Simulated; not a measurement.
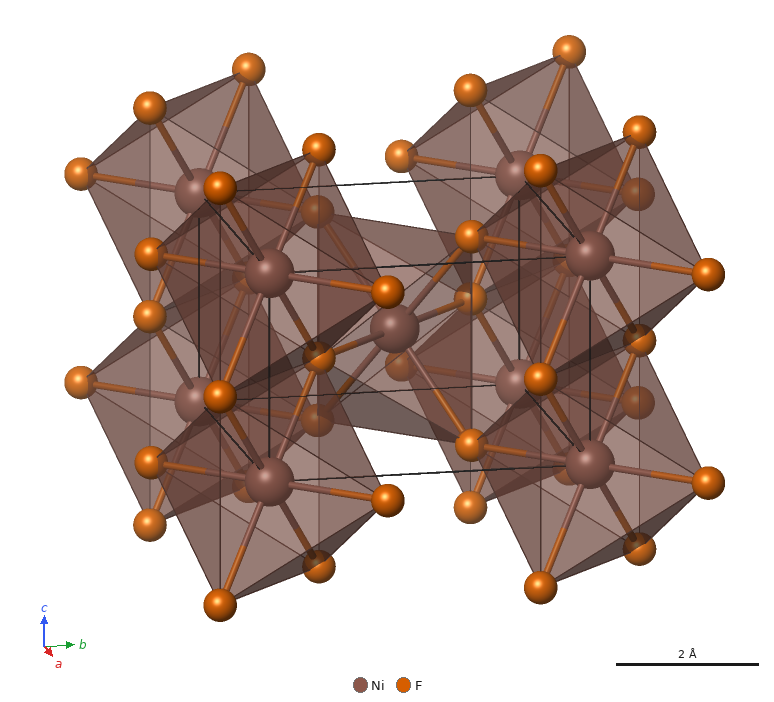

Shown here is a polyhedral view of the crystal, taken slightly off an axis. Lines trace the edges of the conventional unit cell. Some atoms of the next cells are drawn as well. Cell: a = 4.63 Å, b = 4.63 Å, c = 3.04 Å, α = 90.00°, β = 90.00°, γ = 90.00°.

The structure was taken from a generated cell, made by putting these elements into a known structure type (the compound may or may not exist in this form). The final geometry of a relaxation with DFT, PAW plane waves, PBEsol is shown.

### What can be read from this drawing?

Chemical formula NiF2. The atoms follow space group P4_2/mnm (No. 136); the Bravais lattice is primitive tetragonal. Prototype: rutile. With Z = 2, the cell contains 2 Ni, 4 F. The polyhedra are NiF6 octahedra; they share corners and edges. Each Ni has six F in a distorted octahedral arrangement at about 2.0 Å. Each F atom is coordinated by three Ni at about 2.0 Å.

Calculation details: unnamed code, DFT, PAW plane waves, PBEsol; a cutoff energy of 420 eV, a 4×4×6 mesh of k-points, Methfessel-Paxton smearing of 0.032 eV, spinor wavefunctions.

### Which atoms carry magnetic moments in this run, and how do they order?

The state reached is antiferromagnetic. Sizes: Ni 1.6 μB; net moment 0.0 μB in the run's cell of 6 atoms.

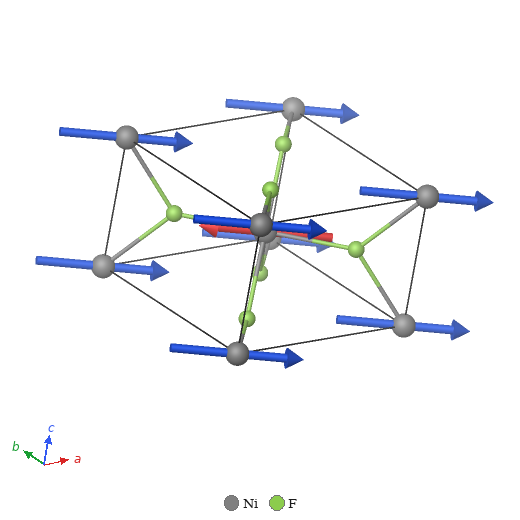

Site moments above 0.25 μB as arrows, small induced ones on non-metal atoms left out (red along the largest or up, blue against, purple across). The run's cell of 6 atoms is drawn.

### What is the band gap, if any?

A semiconductor at this level, with a gap of 1.10 eV on the k-mesh.

### How charged are the atoms, by the Bader scheme?

Ni +1.36 e; F -0.68 e.

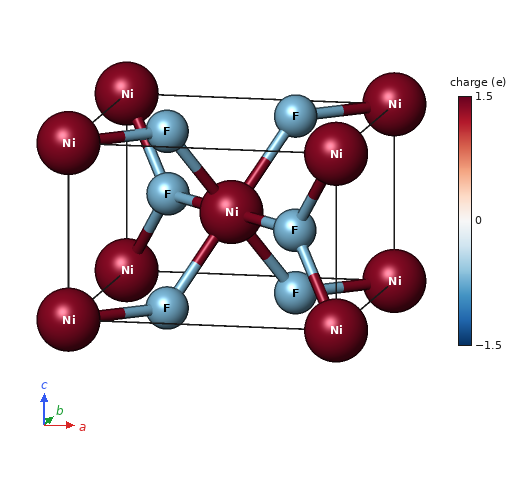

The atoms coloured by those charges. The run's cell of 6 atoms is drawn.

### Do the forces and the stress vanish for this geometry?

Yes. All forces vanish to within 0.01 eV/Å. The pressure is 0.0 GPa, close to zero.

The run behind this (6 atoms in its input) needed 3.7 min of wall time on 2 threads of Arm Neoverse V1, with a peak memory of 0.55 GiB. The command was `dft run input.yaml --threads 2 --pin off --max-ram 3584MiB --backend cpu --events-out ev --progress --plain --runs-dir out`. The host was shared, so the time is rough. The program was a development build.
